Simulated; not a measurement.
# Geometry relaxation of HfSiO4 (part 1 of 2)

HfSiO4 (I-4m2, 6 atoms in the cell), computed with DFT, PBEsol, plane waves, PAW, no spin polarisation.

The structure was built on a prototype by a generator; it need not be a known phase. The geometry comes from this level: PBE. Figures and captions count atoms from 1; the log counts them from 0 in places.

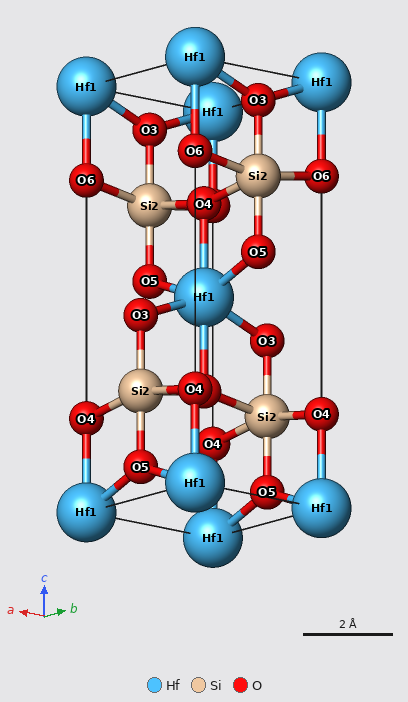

The structure as given in the input (ball-and-stick view of the cell 2 times as large as that of the calculation, set on its symmetry axes, seen at an oblique angle; atoms are numbered from 1 in the order of the input). An atom can appear more than once, as a periodic image. Near neighbours in the periodic cell (some may lie outside the picture): Hf has 6 O at 2.01 to 2.17 Å; Si has 6 O at 1.75 to 1.90 Å; O has 2 Hf at 2.01 Å and 1 Si at 1.75 Å; O has 1 Hf at 2.17 Å and 2 Si at 1.90 Å.

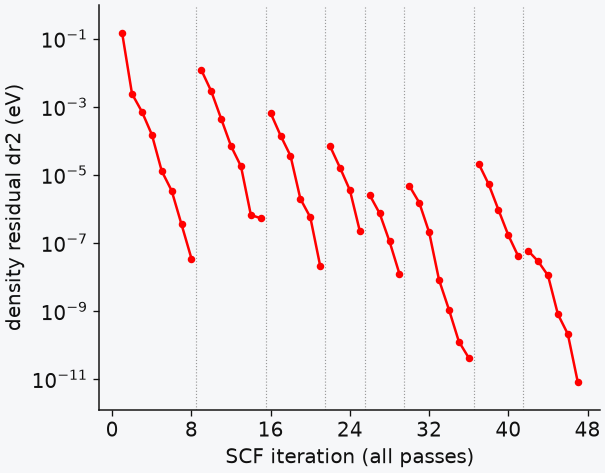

Convergence of the self-consistent field: density residual dr2 against the SCF iteration. The dotted lines part the SCF passes of the relaxation: geometry steps, rejected trials and re-solves on a re-selected basis. The 8 passes take 4 to 8 iterations each, 47 in all.

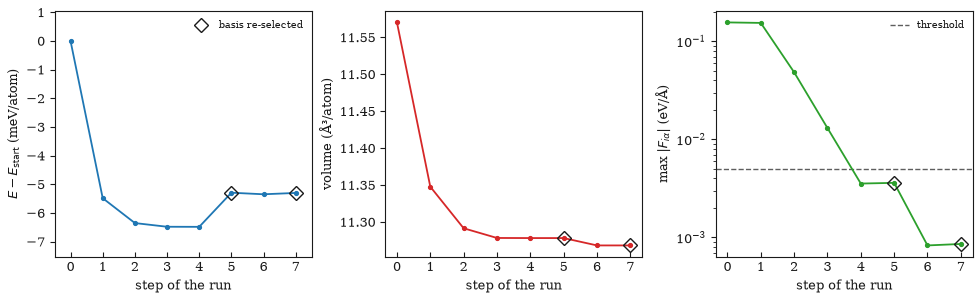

Progress of the relaxation, step by step (the first geometry is step 0 here and step 1 in the log).

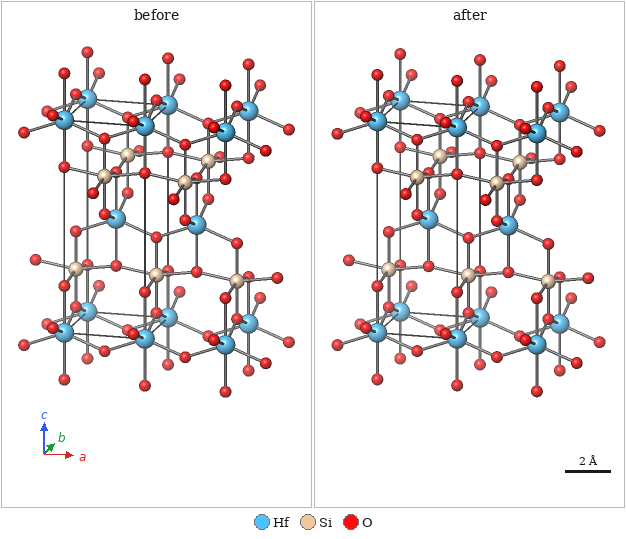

Before (left) and after (right) the relaxation, at one scale (ball-and-stick view of the cell 2 times as large as that of the calculation, set on its symmetry axes, repeated 2 × 1 × 1, with bonded neighbours outside it, seen slightly off an axis). No atom moves by more than 0.005 Å relative to the cell. The volume changes by −2.6 %, with a = b 3.752 → 3.714 Å (−1.0 %), c 9.861 → 9.802 Å (−0.6 %). Among the contacts that change: Hf1–O3 2.007 → 1.987 Å, Si2–O4 1.899 → 1.879 Å, Hf1–O4 2.173 → 2.161 Å, Si2–O3 1.753 → 1.743 Å. The space group stays I-4m2 (No. 119). Over 5 geometry steps the energy falls by 5.3 meV per atom. Largest force component: 0.16 eV/Å at the start, 0.00086 eV/Å at the end. Pressure: −5.53 GPa at the start and −0.01 GPa at the end. The energy change given includes the shifts at the re-selections in mid-walk, which come without any move. A last SCF at the same geometry on a re-selected plane-wave basis shifts the energy by +0.0 meV per atom. (Atoms are counted from 1 in the order of the input.)

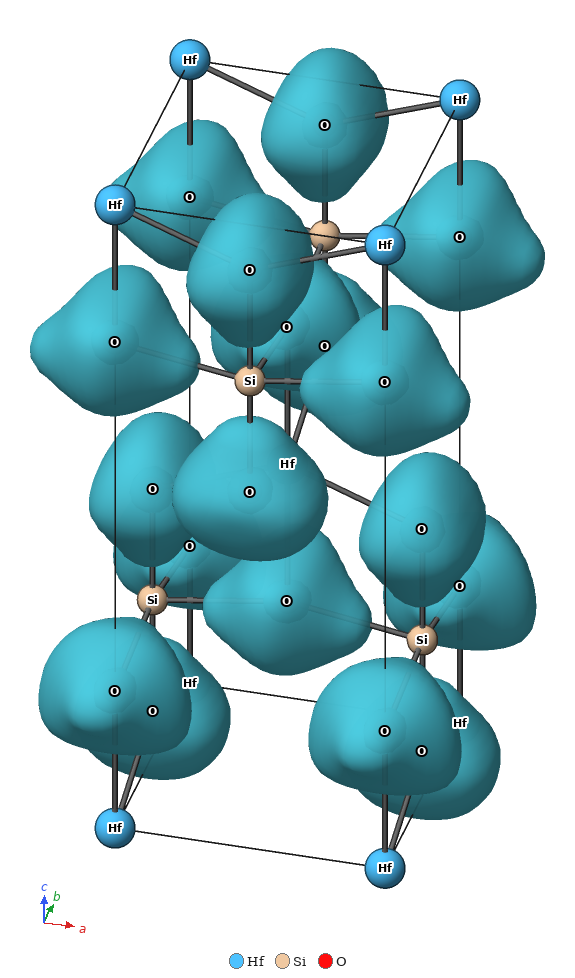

Isosurface of the electron localisation function at 0.6 (cyan), seen at an oblique angle. Core shells and regions of very low density are left out. Sticks mark near contacts. The outline is the cell set on symmetry axes. Profiles from the grid: Si–O (1.74 Å): the ELF peaks at about 0.85 between the atoms (a polar covalent bond). Hf–O (1.99 Å): the ELF peaks at about 0.85 in the valence shell of O, 0.6 Å from its nucleus, and drops to about 0.20 between the two atoms. In a PAW calculation such maps are meaningful between the atoms, not at the nuclei.

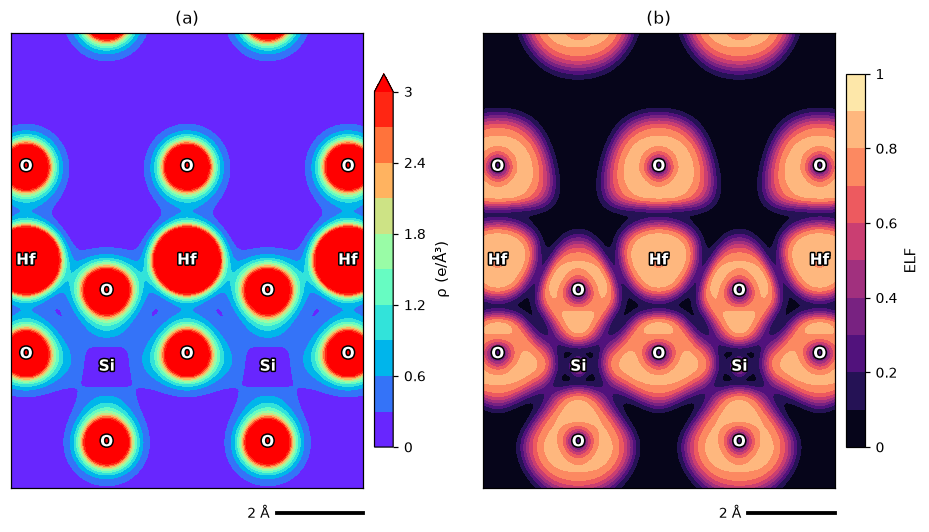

(a) valence electron density; (b) electron localisation function on the (010) plane of the conventional cell. Si–O (1.74 Å): ρ is about 0.97 e/Å³ halfway; the ELF peaks at about 0.85 between the atoms (a shared but strongly polarised pair). Hf–O (1.99 Å): the density is about 1 e/Å³ at the midpoint; the ELF peaks at about 0.85 in the valence shell of O, 0.6 Å from its nucleus, and drops to about 0.20 between the two atoms. Hf–O (2.16 Å): the density is about 0.65 e/Å³ at the midpoint; the ELF peaks at about 0.85 in the valence shell of O, 0.6 Å from its nucleus, and drops to about 0.15 between the two atoms. Away from the nuclei the density in this plane falls to 0.02 e/Å³ at its lowest. The strong features right at Hf lie inside the PAW spheres (semicore, d or f shells) and say nothing about bonding.

The input and output of the run follow.

## The input
```yaml
crystal:
  lattice:
    - [-1.876144657, 1.876144657, 4.9306409196]
    - [1.876144657, -1.876144657, 4.9306409196]
    - [1.876144657, 1.876144657, -4.9306409196]
  atoms:
    - { symbol: Hf, position: [0.0, 0.0, 0.0] }
    - { symbol: Si, position: [0.75, 0.25, 0.5] }
    - { symbol: O, position: [0.9278095355, 0.4278095355, 0.5] }
    - { symbol: O, position: [0.2203501767, 0.2203501767, 0.0] }
    - { symbol: O, position: [0.5721904645, 0.0721904645, 0.5] }
    - { symbol: O, position: [0.7796498233, 0.7796498233, 0.0] }
kpoints:
  mp_grid: { grid: [8, 8, 8] }
hamiltonian:
  xc: pbesol
scf:
  occupations: { method: fermi_dirac, width: 0.02 }
relax:
  f_tol: 0.005
  cell: {}
output:
  write_density: true
  write_potential: true
  elf: true
  volumetric_format: npy
```

Launched with:
```bash
dft run input.yaml --threads 4 --pin off --max-ram 6451MiB --backend cpu --events-out ev --progress --plain --runs-dir out
```

## What the program printed
```
Engine: dft, x86_64-unknown-linux-gnu
Pseudopotentials: kind: paw
Pseudopotential: Hf, paw, valence charge 26, recommended cutoff 420 eV (normal), Hf.paw
Pseudopotential: Si, paw, valence charge 4, recommended cutoff 420 eV (normal), Si.paw
Pseudopotential: O, paw, valence charge 6, recommended cutoff 420 eV (normal), O.paw
Functional definition: PBEsol
  exchange = pbesol_x
  correlation = pbesol_c
Crystal: 6 atoms, lattice volume = 69.422 Å³
Basis set: ecut = 420 eV, 1365 PW (Γ), exchange–correlation on 80×80×80 points (8 copies of the dense FFT grid, shifted against one another)
Bands: 33, of which v1, the nominal top of the filled ones, is band 27 counted from 1 (26 counted from 0)
Symmetry: 8 space group operations
Space group: I-4m2 (ITA 119), of the structure as read, at distance tolerance 4.1e-5 Å
k-points: 59 of 512 (time reversal used)
Non-local potential: Hf, projectors of the file, l = 0: 3, l = 1: 2, l = 2: 2, l = 3: 3
Non-local potential: Si, projectors of the file, l = 0: 2, l = 1: 2, l = 2: 2
Non-local potential: O, projectors of the file, l = 0: 2, l = 1: 2, l = 2: 1
PAW form: soft (Blöchl's): semilocal exchange-correlation on the pseudo side does not see the compensation charge
PAW frozen core: Hf, regenerated for the run's functional, and the local potential with it (the file was generated under x = pbe(κ = 0.804, μ = 0.2195149727645171), c = pbe(β = 0.06672455060314922))
PAW frozen core: Si, regenerated for the run's functional, and the local potential with it (the file was generated under x = pbe(κ = 0.804, μ = 0.2195149727645171), c = pbe(β = 0.06672455060314922))
PAW frozen core: O, regenerated for the run's functional, and the local potential with it (the file was generated under x = pbe(κ = 0.804, μ = 0.2195149727645171), c = pbe(β = 0.06672455060314922))
PAW one-centre angular grid: Hf, 590 points (default); XC on 64 Gauss nodes
PAW one-centre angular grid: Si, 110 points (default); XC on 64 Gauss nodes
PAW one-centre angular grid: O, 110 points (default); XC on 64 Gauss nodes
Initial density: superposition of atomic densities (neutral atoms: chi_scale 0, normalization atom), corrected by the library's trained network
Initial wavefunctions: pseudopotential atomic-orbital guess
Functional: x = pbesol(κ = 0.804, μ = 0.12345679012345678), c = pbesol(β = 0.046)
SCF iter   1: F=—  HF=-18470.507034 eV  |F-HF|=—  |Δ(HF+E_count)|=         —  Δρ=1.66e-2  dr2=1.48e-1  ethr=1.77e-3  ⟨swp⟩=6.7  Hψ=8543  notcnv=0
preconditioner: auto → Resta (q_TF=auto, 2.616 Å⁻¹)  ε∞=4.6  [insulator: Δε(μ)=3.774 eV  Ē_g=17.021 eV  σ=0.020 eV  W_gap=1.00  n_scr=24 (ndim 8)  ℏωp=32.1 eV  f_vac=0.124  D(μ)=0.00/eV (n_scr^D=0)  ε∞_Penn≈4.6]
SCF iter   2: F=—  HF=-18470.468115 eV  |F-HF|=—  |Δ(HF+E_count)|=   3.89e-2  Δρ=2.70e-3  dr2=2.39e-3  ethr=2.74e-4  ⟨swp⟩=2.0  Hψ=3391  notcnv=0  defer=81
SCF iter   3: F=—  HF=-18470.468204 eV  |F-HF|=—  |Δ(HF+E_count)|=   8.86e-5  Δρ=1.36e-3  dr2=7.14e-4  ethr=4.42e-6  ⟨swp⟩=2.0  Hψ=3355  notcnv=0  defer=81
SCF iter   4: F=—  HF=-18470.468462 eV  |F-HF|=—  |Δ(HF+E_count)|=   2.58e-4  Δρ=5.00e-4  dr2=1.52e-4  ethr=1.32e-6  ⟨swp⟩=2.3  Hψ=3207  notcnv=0  defer=81
SCF iter   5: F=—  HF=-18470.468394 eV  |F-HF|=—  |Δ(HF+E_count)|=   6.80e-5  Δρ=1.37e-4  dr2=1.29e-5  ethr=2.81e-7  ⟨swp⟩=2.0  Hψ=3373  notcnv=0  defer=81
SCF iter   6: F=—  HF=-18470.468417 eV  |F-HF|=—  |Δ(HF+E_count)|=   2.35e-5  Δρ=7.81e-5  dr2=3.42e-6  ethr=2.39e-8  ⟨swp⟩=2.0  Hψ=3458  notcnv=0  defer=81
SCF iter   7: F=—  HF=-18470.468417 eV  |F-HF|=—  |Δ(HF+E_count)|=  1.53e-10  Δρ=2.51e-5  dr2=3.47e-7  ethr=6.33e-9  ⟨swp⟩=2.0  Hψ=3141  notcnv=0  defer=81
SCF iter   8: F=-18470.468418 eV  HF=-18470.468418 eV  |F-HF|=3.58e-8  |Δ(HF+E_count)|=   7.60e-8  Δρ=6.61e-6  dr2=3.46e-8  ethr=1.85e-10  ⟨swp⟩=8.9  Hψ=12531  notcnv=0
SCF 1 converged in 8 iterations: F = -18470.468418 eV  dr2 = 3.46e-8
  greatest PAW one-centre occupation: 0.998 electrons in one spin orbital (limit 2), on the Hf atom at site 0 (counted from 0), in its partial waves of l = 0
relax step   1: F+E_penalty+E_count = -18470.46841759 eV  Δ(F+E_penalty+E_count) = +0.000e0 eV  max|allowed force component| = 1.559e-1 eV/Å  Δτ_max = 0.0000 Å  P = -5.530 GPa  Ω = 69.422 Å³  (8 SCF iters, dr2 threshold 1.00e-7 eV, accepted)
Crystal: 6 atoms, lattice volume = 68.087 Å³
Basis set: ecut = 420 eV, 1333 PW (Γ), exchange–correlation on 80×80×80 points (8 copies of the dense FFT grid, shifted against one another)
Initial density: handed on by an earlier stage of this run
Initial wavefunctions: those handed on with the density
iter 1 solved again at ethr=2.14e-5 eV; its pass at ethr=3.10e-3 eV (dr2=1.15e-2 eV) is discarded
SCF iter   1: F=—  HF=-18470.505441 eV  |F-HF|=—  |Δ(HF+E_count)|=         —  Δρ=3.33e-3  dr2=1.19e-2  ethr=2.14e-5  ⟨swp⟩=1.2  Hψ=9675  notcnv=0
preconditioner: auto → Resta (q_TF=auto, 2.625 Å⁻¹)  ε∞=4.5  [insulator: Δε(μ)=3.986 eV  Ē_g=17.236 eV  σ=0.020 eV  W_gap=1.00  n_scr=24 (ndim 8)  ℏωp=32.5 eV  f_vac=0.114  D(μ)=0.00/eV (n_scr^D=0)  ε∞_Penn≈4.5]
SCF iter   2: F=—  HF=-18470.502310 eV  |F-HF|=—  |Δ(HF+E_count)|=   3.13e-3  Δρ=1.42e-3  dr2=2.85e-3  ethr=2.14e-5  ⟨swp⟩=2.1  Hψ=2944  notcnv=0
SCF iter   3: F=—  HF=-18470.501400 eV  |F-HF|=—  |Δ(HF+E_count)|=   9.10e-4  Δρ=6.53e-4  dr2=4.43e-4  ethr=5.27e-6  ⟨swp⟩=2.0  Hψ=3393  notcnv=0
SCF iter   4: F=—  HF=-18470.501283 eV  |F-HF|=—  |Δ(HF+E_count)|=   1.17e-4  Δρ=2.70e-4  dr2=6.93e-5  ethr=8.21e-7  ⟨swp⟩=2.0  Hψ=3451  notcnv=0
SCF iter   5: F=—  HF=-18470.501306 eV  |F-HF|=—  |Δ(HF+E_count)|=   2.28e-5  Δρ=1.58e-4  dr2=1.78e-5  ethr=1.28e-7  ⟨swp⟩=2.0  Hψ=3068  notcnv=0
SCF iter   6: F=—  HF=-18470.501306 eV  |F-HF|=—  |Δ(HF+E_count)|=   2.23e-7  Δρ=3.89e-5  dr2=6.58e-7  ethr=3.30e-8  ⟨swp⟩=2.0  Hψ=3511  notcnv=0
SCF iter   7: F=-18470.501307 eV  HF=-18470.501307 eV  |F-HF|=2.85e-8  |Δ(HF+E_count)|=   9.21e-7  Δρ=3.00e-5  dr2=5.28e-7  ethr=1.11e-9  ⟨swp⟩=9.6  Hψ=15795  notcnv=0
SCF 2 converged in 7 iterations: F = -18470.501307 eV  dr2 = 5.28e-7
relax step   2: F+E_penalty+E_count = -18470.50130666 eV  Δ(F+E_penalty+E_count) = -3.289e-2 eV  max|allowed force component| = 1.540e-1 eV/Å  Δτ_max = 0.0095 Å  P = -1.106 GPa  Ω = 68.087 Å³  energy of the carried Pulay correction = +6.390e-3 eV  (7 SCF iters, dr2 threshold 6.00e-7 eV, accepted)
Crystal: 6 atoms, lattice volume = 67.749 Å³
iter 1 solved again at ethr=1.34e-6 eV; its pass at ethr=3.10e-3 eV (dr2=7.23e-4 eV) is discarded
SCF iter   1: F=—  HF=-18470.506689 eV  |F-HF|=—  |Δ(HF+E_count)|=         —  Δρ=1.15e-3  dr2=6.46e-4  ethr=1.34e-6  ⟨swp⟩=2.3  Hψ=9776  notcnv=0
preconditioner: auto → Resta (q_TF=auto, 2.627 Å⁻¹)  ε∞=4.6  [insulator: Δε(μ)=4.020 eV  Ē_g=17.251 eV  σ=0.020 eV  W_gap=1.00  n_scr=24 (ndim 8)  ℏωp=32.5 eV  f_vac=0.117  D(μ)=0.00/eV (n_scr^D=0)  ε∞_Penn≈4.6]
SCF iter   2: F=—  HF=-18470.506531 eV  |F-HF|=—  |Δ(HF+E_count)|=   1.59e-4  Δρ=4.80e-4  dr2=1.42e-4  ethr=1.20e-6  ⟨swp⟩=2.0  Hψ=3024  notcnv=0
SCF iter   3: F=—  HF=-18470.506519 eV  |F-HF|=—  |Δ(HF+E_count)|=   1.19e-5  Δρ=2.09e-4  dr2=3.62e-5  ethr=2.63e-7  ⟨swp⟩=2.2  Hψ=3131  notcnv=0
SCF iter   4: F=—  HF=-18470.506513 eV  |F-HF|=—  |Δ(HF+E_count)|=   5.26e-6  Δρ=4.80e-5  dr2=1.96e-6  ethr=6.71e-8  ⟨swp⟩=2.4  Hψ=3386  notcnv=0
SCF iter   5: F=—  HF=-18470.506516 eV  |F-HF|=—  |Δ(HF+E_count)|=   2.30e-6  Δρ=3.11e-5  dr2=5.66e-7  ethr=1.11e-9  ⟨swp⟩=9.1  Hψ=16142  notcnv=0
SCF iter   6: F=-18470.506515 eV  HF=-18470.506515 eV  |F-HF|=4.60e-8  |Δ(HF+E_count)|=   7.40e-7  Δρ=6.55e-6  dr2=2.09e-8  ethr=1.05e-9  ⟨swp⟩=9.1  Hψ=15732  notcnv=0
SCF 3 converged in 6 iterations: F = -18470.506515 eV  dr2 = 2.09e-8
relax step   3: F+E_penalty+E_count = -18470.50651495 eV  Δ(F+E_penalty+E_count) = -5.208e-3 eV  max|allowed force component| = 4.835e-2 eV/Å  Δτ_max = 0.0064 Å  P = -0.123 GPa  Ω = 67.749 Å³  energy of the carried Pulay correction = +8.025e-3 eV  (6 SCF iters, dr2 threshold 6.00e-7 eV, accepted)
Crystal: 6 atoms, lattice volume = 67.670 Å³
iter 1 solved again at ethr=1.16e-7 eV; its pass at ethr=3.10e-3 eV (dr2=6.25e-5 eV) is discarded
SCF iter   1: F=—  HF=-18470.507284 eV  |F-HF|=—  |Δ(HF+E_count)|=         —  Δρ=4.15e-4  dr2=6.85e-5  ethr=1.16e-7  ⟨swp⟩=3.0  Hψ=10082  notcnv=0
preconditioner: auto → Resta (q_TF=auto, 2.628 Å⁻¹)  ε∞=4.6  [insulator: Δε(μ)=3.991 eV  Ē_g=17.252 eV  σ=0.020 eV  W_gap=1.00  n_scr=24 (ndim 8)  ℏωp=32.6 eV  f_vac=0.117  D(μ)=0.00/eV (n_scr^D=0)  ε∞_Penn≈4.6]
SCF iter   2: F=—  HF=-18470.507290 eV  |F-HF|=—  |Δ(HF+E_count)|=   5.67e-6  Δρ=1.99e-4  dr2=1.61e-5  ethr=1.16e-7  ⟨swp⟩=2.0  Hψ=2578  notcnv=0
SCF iter   3: F=—  HF=-18470.507287 eV  |F-HF|=—  |Δ(HF+E_count)|=   2.54e-6  Δρ=7.73e-5  dr2=3.51e-6  ethr=2.99e-8  ⟨swp⟩=3.0  Hψ=3689  notcnv=0
SCF iter   4: F=-18470.507287 eV  HF=-18470.507287 eV  |F-HF|=5.99e-8  |Δ(HF+E_count)|=   4.53e-7  Δρ=1.64e-5  dr2=2.22e-7  ethr=4.52e-10  ⟨swp⟩=7.0  Hψ=14448  notcnv=0
SCF 4 converged in 4 iterations: F = -18470.507287 eV  dr2 = 2.22e-7
relax step   4: F+E_penalty+E_count = -18470.50728691 eV  Δ(F+E_penalty+E_count) = -7.720e-4 eV  max|allowed force component| = 1.305e-2 eV/Å  Δτ_max = 0.0027 Å  P = +0.031 GPa  Ω = 67.670 Å³  energy of the carried Pulay correction = +8.408e-3 eV  (4 SCF iters, dr2 threshold 2.44e-7 eV, accepted)
iter 1 solved again at ethr=3.06e-9 eV; its pass at ethr=3.10e-3 eV (dr2=1.65e-6 eV) is discarded
SCF iter   1: F=—  HF=-18470.507287 eV  |F-HF|=—  |Δ(HF+E_count)|=         —  Δρ=6.78e-5  dr2=2.52e-6  ethr=3.06e-9  ⟨swp⟩=3.0  Hψ=9843  notcnv=0
preconditioner: auto → Resta (q_TF=auto, 2.628 Å⁻¹)  ε∞=4.6  [insulator: Δε(μ)=3.986 eV  Ē_g=17.251 eV  σ=0.020 eV  W_gap=1.00  n_scr=24 (ndim 8)  ℏωp=32.6 eV  f_vac=0.117  D(μ)=0.00/eV (n_scr^D=0)  ε∞_Penn≈4.6]
SCF iter   2: F=—  HF=-18470.507306 eV  |F-HF|=—  |Δ(HF+E_count)|=   1.90e-5  Δρ=3.76e-5  dr2=7.38e-7  ethr=3.06e-9  ⟨swp⟩=2.0  Hψ=2904  notcnv=0
SCF iter   3: F=—  HF=-18470.507306 eV  |F-HF|=—  |Δ(HF+E_count)|=   6.92e-8  Δρ=1.41e-5  dr2=1.10e-7  ethr=1.37e-9  ⟨swp⟩=2.1  Hψ=3134  notcnv=0
SCF iter   4: F=-18470.507306 eV  HF=-18470.507306 eV  |F-HF|=6.98e-9  |Δ(HF+E_count)|=   5.00e-8  Δρ=4.24e-6  dr2=1.23e-8  ethr=1.03e-10  ⟨swp⟩=8.5  Hψ=12846  notcnv=0
SCF 5 converged in 4 iterations: F = -18470.507306 eV  dr2 = 1.23e-8
  Residual-converged pass: ⟨swp⟩=1.1  Hψ=2188  notcnv=0  max |occ|·‖R‖ = 7.1e-9 eV (tolerance 1.0e-8 eV)  dr2=1.23e-8  dr2_onsite=6.91e-10  max |Δocc| = 0.0e0
relax step   5: F+E_penalty+E_count = -18470.50730581 eV  Δ(F+E_penalty+E_count) = -1.891e-5 eV  max|allowed force component| = 3.547e-3 eV/Å  Δτ_max = 0.0001 Å  P = +0.013 GPa  Ω = 67.670 Å³  energy of the carried Pulay correction = +8.412e-3 eV  (4 SCF iters, dr2 threshold 5.57e-8 eV, accepted)
Initial wavefunctions: pseudopotential atomic-orbital guess (no wavefunctions were taken with the density)
iter 1 solved again at ethr=1.15e-7 eV; its pass at ethr=3.10e-3 eV (dr2=6.24e-5 eV) is discarded
```

The PBEsol relaxation behind this (6 atoms in its input) needed 24 s on 4 threads of AMD EPYC 7R43 (Zen 3), with a peak memory of 0.53 GiB. The host was shared with other jobs. The program was a development build.
